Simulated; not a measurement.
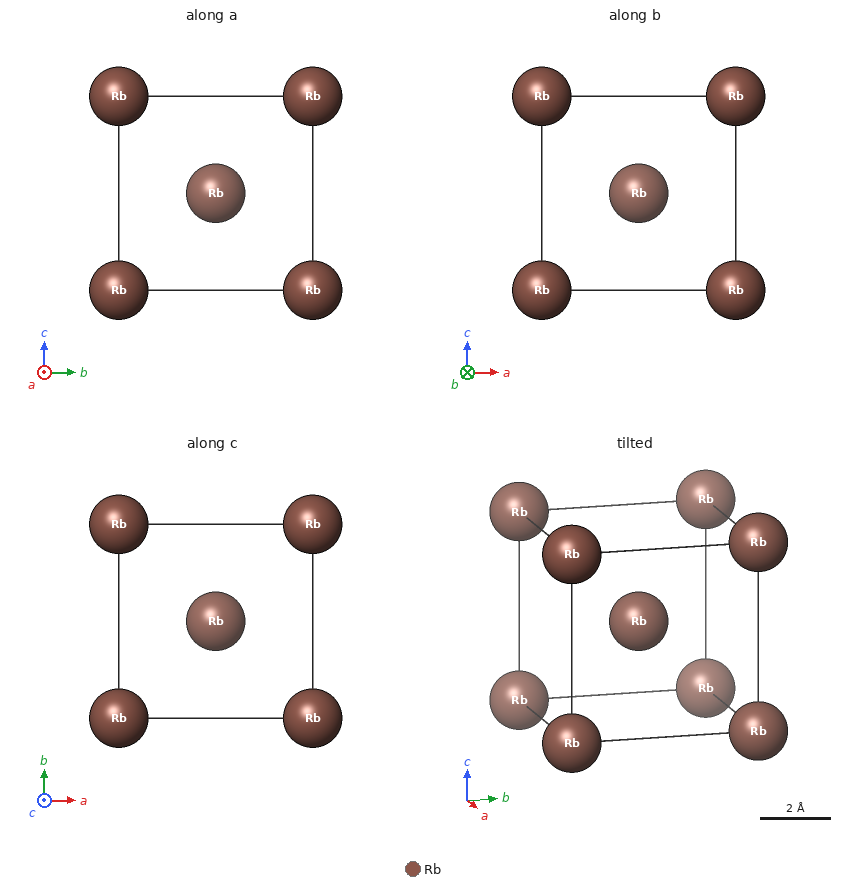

Structure drawing (spheres-only), viewed along the a axis, along the b axis, along the c axis and slightly off an axis. The frame is the conventional unit cell; atoms at its boundary are shown with their periodic copies.

Lattice parameters: a = 5.5974 Å, b = 5.5974 Å, c = 5.5974 Å, α = 90.000°, β = 90.000°, γ = 90.000°.

Q: Set out the cell and atoms as a CIF in P1 with every atom of the cell.

A:
```cif
data_structure
_symmetry_space_group_name_H-M 'P 1'
_symmetry_Int_Tables_number 1
_cell_length_a 5.5974
_cell_length_b 5.5974
_cell_length_c 5.5974
_cell_angle_alpha 90.000
_cell_angle_beta 90.000
_cell_angle_gamma 90.000
_cell_volume 175.38
loop_
_atom_site_label
_atom_site_type_symbol
_atom_site_fract_x
_atom_site_fract_y
_atom_site_fract_z
_atom_site_occupancy
Rb1 Rb 0.0000 0.0000 0.0000 1
Rb2 Rb 0.5000 0.5000 0.5000 1
```

The structure was taken from the standard structure of this element. The cell was then set to another volume. It went into a calculation with the program.

The PBE single point behind this took 0.4 s of wall time on 8 threads of Arm Neoverse V1, with a peak memory of 0.33 GiB. The command was `dft run input.yaml --threads 8 --pin off --max-ram 15360MiB --backend cpu --events-out ev --progress --plain --runs-dir out`. The host was shared, and the program was a development build.
